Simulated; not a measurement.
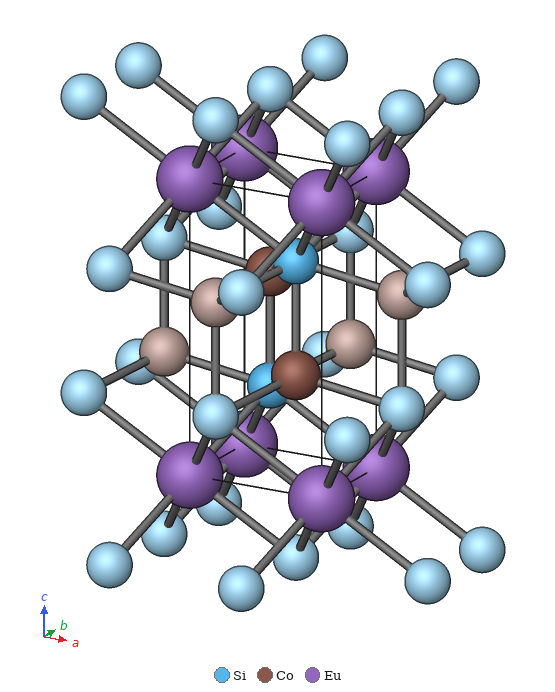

The crystal in a ball-and-stick representation, seen slightly off an axis. The outline marks the conventional unit cell. The bonded neighbours beyond the faces are included, in fainter colours. Cell: a = 4.17 Å, b = 4.17 Å, c = 6.55 Å, α = 90.00°, β = 90.00°, γ = 120.00°.

The geometry is that of a generated cell, made by putting these elements into a known structure type (the compound may or may not exist in this form), without relaxation. It went into a calculation with the program.

> Describe the crystal.

This is EuCo$_{2}$Si$_{2}$. It is primitive hexagonal, space group P-3m1 (No. 164). Type of structure: CaAl₂Si₂ type. The cell has 5 atoms, namely 1 Eu, 2 Co, 2 Si. Si is coordinated by four Co and three Eu (about 2.5 Å to Co, 2.9 Å to Eu). About every Co there are four Si in a distorted tetrahedral arrangement at about 2.5 Å. Each Eu atom is coordinated by six Si in an octahedral arrangement at about 2.9 Å. The bonds build a three-dimensional framework.

Theory: DFT, PAW plane waves, PBE. Numerical settings: wavefunction cutoff 420 eV, k-grid 5×5×3, Fermi-Dirac smearing of 0.1 eV, collinear spins.

> Which atoms carry magnetic moments in this run, and how do they order?

The state reached is ferromagnetic. Sizes: Eu 6.5 μB and Co 0.8 μB; net moment 8.1 μB in the run's cell of 5 atoms.

> Metal or not?

No gap: in this calculation bands cross the Fermi level.

> What does a Bader analysis give?

Eu +1.27 e; Co -0.14 e; Si -0.49 e.

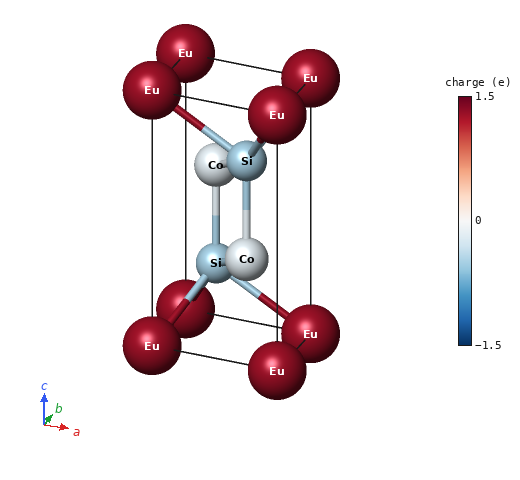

The atoms coloured by those charges. The run's cell of 5 atoms is drawn.

> Are forces and stress small enough to call this relaxed?

No. The largest force is 2.30 eV/Å, on Si. The pressure is -11.1 GPa, so the cell would contract.

Cost: the run behind this (5 atoms in its input) took 1.9 min (wall time) on one thread (processor not recorded). The program was a development build.
